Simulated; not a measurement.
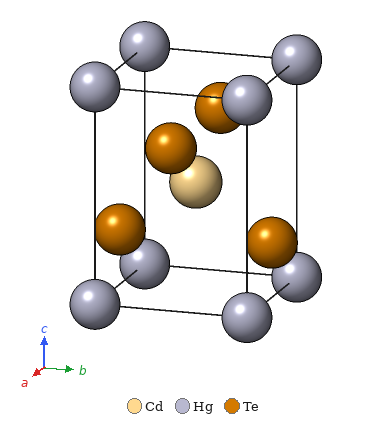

The figure gives a spheres-only picture of the atoms, viewed slightly off an axis. The simulation cell is outlined; an atom on or near a face, edge or corner is repeated at each equivalent position.

Full input:
```yaml
crystal:
  lattice:
    - [4.694991217, 0.0, 0.0]
    - [0.0, 4.694991217, 0.0]
    - [0.0, 0.0, 6.6215810509]
  atoms:
    - { symbol: Cd, position: [0.5, 0.5, 0.5] }
    - { symbol: Hg, position: [0.0, 0.0, 0.0] }
    - { symbol: Te, position: [0.5, 0.0, 0.2516469631] }
    - { symbol: Te, position: [0.0, 0.5, 0.7483530369] }
basis:
  ecutwfc: 420
kpoints:
  mp_grid: { grid: [10, 10, 8] }
  band_path:
    path:
      - [[0.0, 0.0, 0.0], [0.0, 0.5, 0.0], [0.5, 0.5, 0.0], [0.0, 0.0, 0.0], [0.0, 0.0, 0.5], [0.0, 0.5, 0.5], [0.5, 0.5, 0.5], [0.0, 0.0, 0.5]]
      - [[0.0, 0.5, 0.0], [0.0, 0.5, 0.5]]
      - [[0.5, 0.5, 0.0], [0.5, 0.5, 0.5]]
    npoints: 14
hamiltonian:
  xc: pbe
scf:
  occupations: { method: gaussian, width: 0.1 }
  n_extra_bands: 10
output:
  forces: true
  stress: true
  eigenvalues: true
  populations: true
  dos: { projected: true, de: 0.02, nscf_kmesh: { grid: [12, 12, 10] } }
  bader: true
  write_density: true
  write_potential: true
  elf: true
  volumetric_format: npy
```
Run as:
```sh
dft run input.yaml --threads 1 --pin off --max-ram 2560MiB --backend cpu --events-out ev --progress --plain --runs-dir out
```

All computed values are from the program, DFT PBE, scalar-relativistic, plane waves, PAW. Settings: cutoff 420 eV, a 10×10×8 grid in reciprocal space, Gaussian smearing of 0.1 eV, no spin polarisation.

**State the Bader charges by element.**

Cd +0.51 e; Hg +0.14 e; Te -0.33 e.

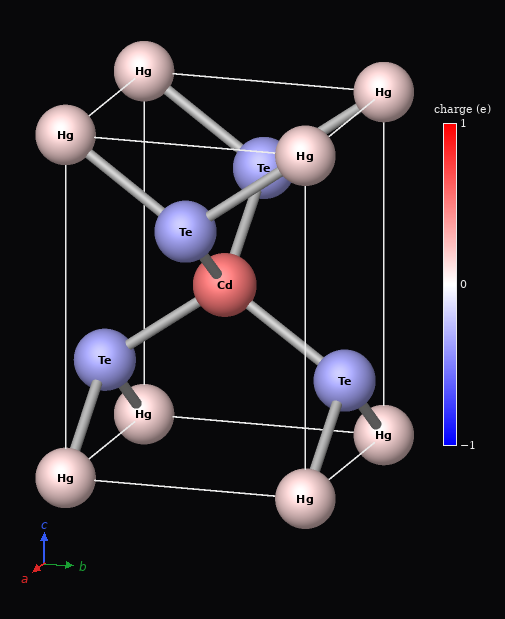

The atoms coloured by those charges.

Provenance: a structure type filled with these elements by a generator (whether the compound takes this form wasn't checked). Earlier steps of the study, as a rule a relaxation of our own, may have changed the cell and positions, so they can lie some per cent off the listed ones. The program was used for an electronic-structure calculation on it.

Time and hardware: the PBE single point behind this (4 atoms in its input) needed 1.8 min of wall time on one thread of Intel Xeon 6975P-C (Granite Rapids), with a peak memory of 1 GiB. The host was shared, and the program was a development build.
